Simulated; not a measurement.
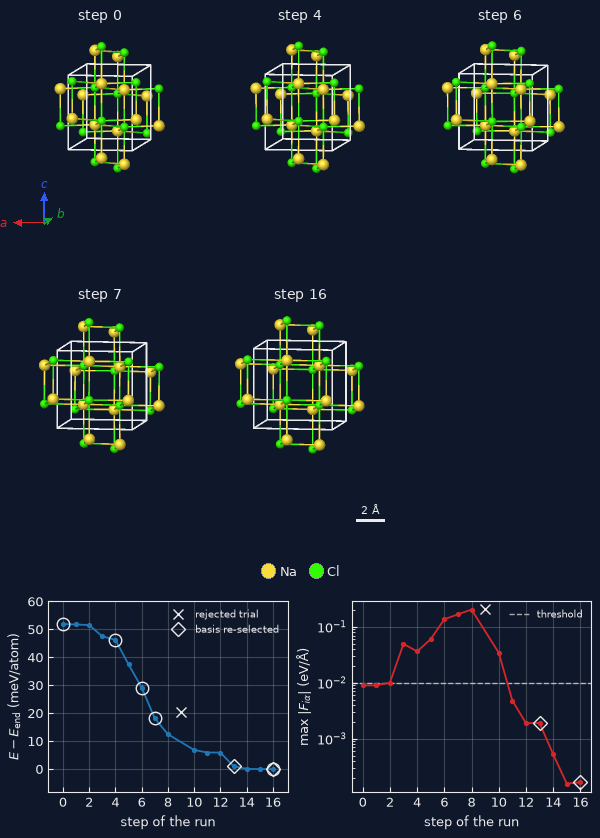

Frames of a relaxation of crystalline NaCl (a generated structure, set up in P2_1/m), marked on the history of the run. Style: ball-and-stick. Shown: the conventional cell (2 times the calculation's cell), from a free direction. Lengths and directions refer to the drawn axes.

These are results of an electronic-structure code, DFT PBE+D3(BJ), scalar-relativistic, plane waves, PAW, not measurements.

The input:
```yaml
crystal:
  lattice:
    - [4.486074863, 0.0, 0.0]
    - [0.0, 5.4633701484, 0.0]
    - [-2.0506758695, 0.0, 4.0577324162]
  atoms:
    - { symbol: Na, position: [0.3303002175, 0.75, 0.1727299337] }
    - { symbol: Na, position: [0.6696997825, 0.25, 0.8272700663] }
    - { symbol: Cl, position: [0.6713427262, 0.75, 0.8241100717] }
    - { symbol: Cl, position: [0.3286572738, 0.25, 0.1758899283] }
basis:
  ecutwfc: 420
kpoints:
  mp_grid: { grid: [6, 4, 6] }
hamiltonian:
  xc: pbe
  dispersion: d3bj
scf:
  occupations: { method: gaussian, width: 0.02 }
output:
  forces: true
  stress: true
  eigenvalues: true
  write_density: true
  write_potential: true
  elf: true
  volumetric_format: npy
relax:
  adjacent_minimum: "off"
  f_tol: 0.01
  max_steps: 30
  cell: { stress_tol: 0.1, fix: [volume] }
```

Command:
```bash
dft run input.yaml --threads 1 --pin off --max-ram 2048MiB --backend cpu --events-out ev --progress --plain --runs-dir out
```

What happens along the run?

The largest moves relative to the cell, 0.46 Å, are those of Na1 and Na2. Na2 goes along −b. Largest moves by element: Na 0.46 Å, Cl 0.45 Å. The drawn cell changes at constant volume: a 4.732 → 5.830 Å (+23.2 %), b 7.694 → 5.840 Å (−24.1 %), c 5.463 → 5.842 Å (+6.9 %), γ 90.9° → 90.0°. Near-neighbour distances that change, for instance: Na1–Cl3 5.040 → 2.920 Å, Na1–Cl3 (another image) 2.650 → 2.915 Å, Na1–Cl4 2.732 → 2.921 Å. New near contacts form: Na1–Cl3 (5.04 → 2.92 Å), Na2–Cl4 (5.04 → 2.92 Å). Bond angles that change, for instance: Cl3–Na1–Cl3 126.5° → 180.0°, Na1–Cl3–Na1 126.5° → 180.0°, Na1–Cl3–Na1 118.0° → 90.0°. The space group (tolerance 0.01 Å) goes from P2_1/m (No. 11) to I4/mmm (No. 139). The energy falls by 51.9 meV per atom in 13 accepted moves (16 points after the start). Largest force component: 0.009 eV/Å at the start, 0.00017 eV/Å at the end. The pressure goes from 1.53 to −2.76 GPa. The line search rejected the trial step at point 9 of the run, counted from 0. At 2 points the geometry stayed and the basis and grid were re-selected for the new cell (energy shift of 4.9 meV per atom at most each time). The run took 70 s on 1 thread of Intel(R) Xeon(R) Platinum 8488C (Sapphire Rapids) (shared host), peak memory 0.47 GiB. Energy changes below include the shifts from bases selected anew. From step 0 to 4: Cl atoms move most (0.11 Å), energy −5.7 meV per atom. From step 4 to 6: Cl atoms move most (0.18 Å), energy −17.1 meV per atom. From step 6 to 7: Cl atoms move most (0.16 Å), energy −11.0 meV per atom. From step 7 to 16: Na atoms move most (0.18 Å), energy −18.2 meV per atom.

| step | E − E(0), meV/atom | largest force component, eV/Å | pressure, GPa | note |
| --- | --- | --- | --- | --- |
| 0 | 0.00 | 0.0090 | 1.53 |  |
| 1 | -0.18 | 0.0090 | 1.51 |  |
| 2 | -0.39 | 0.0100 | 1.49 |  |
| 3 | -4.41 | 0.0495 | 1.07 |  |
| 4 | -5.68 | 0.0364 | 0.96 |  |
| 5 | -14.44 | 0.0600 | 0.13 |  |
| 6 | -22.75 | 0.1366 | -0.84 |  |
| 7 | -33.75 | 0.1671 | -2.13 |  |
| 8 | -39.45 | 0.2038 | -2.83 |  |
| 9 | -31.62 | 0.2043 | -3.16 | rejected |
| 10 | -45.11 | 0.0345 | -3.07 |  |
| 11 | -46.00 | 0.0048 | -3.04 |  |
| 12 | -46.03 | 0.0019 | -3.04 |  |
| 13 | -50.90 | 0.0019 | -2.72 | same geometry, new basis |
| 14 | -51.85 | 0.0005 | -2.76 |  |
| 15 | -51.95 | 0.0002 | -2.76 |  |
| 16 | -51.95 | 0.0002 | -2.76 | same geometry, new basis |
